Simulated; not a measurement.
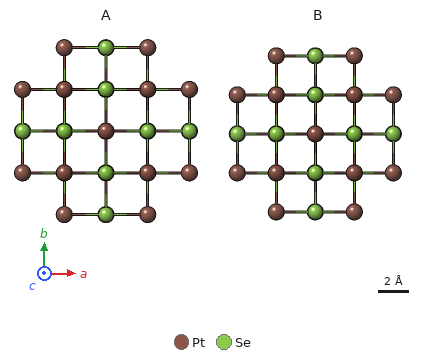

Two geometries of solid PtSe (a generated structure, set up in Fm-3m), drawn at one scale. One is the start of a relaxation, the other its converged end. The picture is a ball-and-stick view of the conventional cell (4 times the calculation's cell), seen along the c axis. Lengths and directions refer to the drawn axes.

Method: Kohn-Sham DFT of a periodic cell, HSE06, built-in PAW. Settings: plane-wave cutoff 420 eV; k-point mesh 4 × 4 × 4; occupations fermi-dirac; smearing width 0.05 eV; no spin polarisation; cell and atoms relaxed; force threshold 0.01 eV/Å; at most 40 steps.

> Which geometry has the lower energy?

Structure B is the relaxed one. The run lets cell and atoms move. No atom moves by more than 0.005 Å relative to the cell. The volume changes by −18.2 %, with a = b = c 5.597 → 5.235 Å (−6.5 %). Near-neighbour distances that change, for instance: Pt–Se 2.798 → 2.617 Å. The space group stays Fm-3m (No. 225). Over 4 accepted moves (5 points after the start) the energy falls by 0.507 eV per cell of the calculation. All forces vanish by symmetry, so only the cell relaxes. Pressure: −16.49 GPa at the start and −0.01 GPa at the end. The SCF was repeated once at an unchanged geometry on a basis and grid sized afresh for the cell, which shifted the energy by 2.2 meV per cell of the calculation at most. The run took 40 s on 2 threads of Arm Neoverse V1, on a shared host, peak memory 0.74 GiB.

Limits of the set-up: the k-point mesh may be coarse for a cell with partly filled bands.
